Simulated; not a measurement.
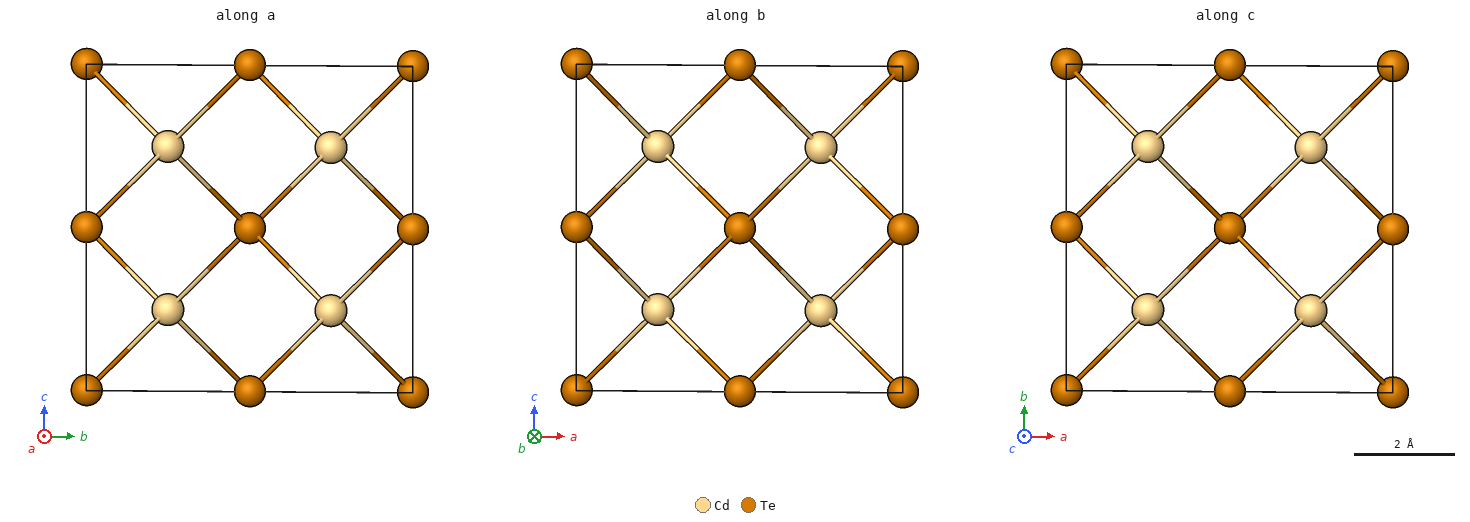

An orthographic ball-and-stick view of the structure, along the a axis, along the b axis and along the c axis. The wireframe shows the drawn cell (a repeat of the simulation cell).

Lattice parameters: a = 6.5381 Å, b = 6.5381 Å, c = 6.5381 Å, α = 90.383°, β = 90.383°, γ = 90.383°.

**Set out the cell and atoms as a CIF in P1 with every atom of the cell, with free fractional coordinates to two decimals.**

```cif
data_structure
_symmetry_space_group_name_H-M 'P 1'
_symmetry_Int_Tables_number 1
_cell_length_a 6.5381
_cell_length_b 6.5381
_cell_length_c 6.5381
_cell_angle_alpha 90.383
_cell_angle_beta 90.383
_cell_angle_gamma 90.383
_cell_volume 279.47
loop_
_atom_site_label
_atom_site_type_symbol
_atom_site_fract_x
_atom_site_fract_y
_atom_site_fract_z
_atom_site_occupancy
Cd1 Cd 0.25 0.25 0.25 1
Cd2 Cd 0.75 0.75 0.25 1
Cd3 Cd 0.75 0.25 0.75 1
Te1 Te 0.50 0.00 0.00 1
Cd4 Cd 0.25 0.75 0.75 1
Te2 Te 0.00 0.50 0.00 1
Te3 Te 0.00 0.00 0.50 1
Te4 Te 0.50 0.50 0.50 1
```

Provenance: a structure type filled with these elements by a generator (whether the compound takes this form wasn't checked). The cell was then strained or its atoms displaced on purpose. It went into a calculation with the program.

The PBE single point behind this (2 atoms in its input) took 0.76 s of wall time on 4 threads of Intel Xeon 6975P-C (Granite Rapids), with a peak memory of 0.44 GiB. The command was `dft run input.yaml --threads 4 --pin off --max-ram 4608MiB --backend cpu --events-out ev --progress --plain --runs-dir out`. The host was shared with other jobs. The program was a development build.
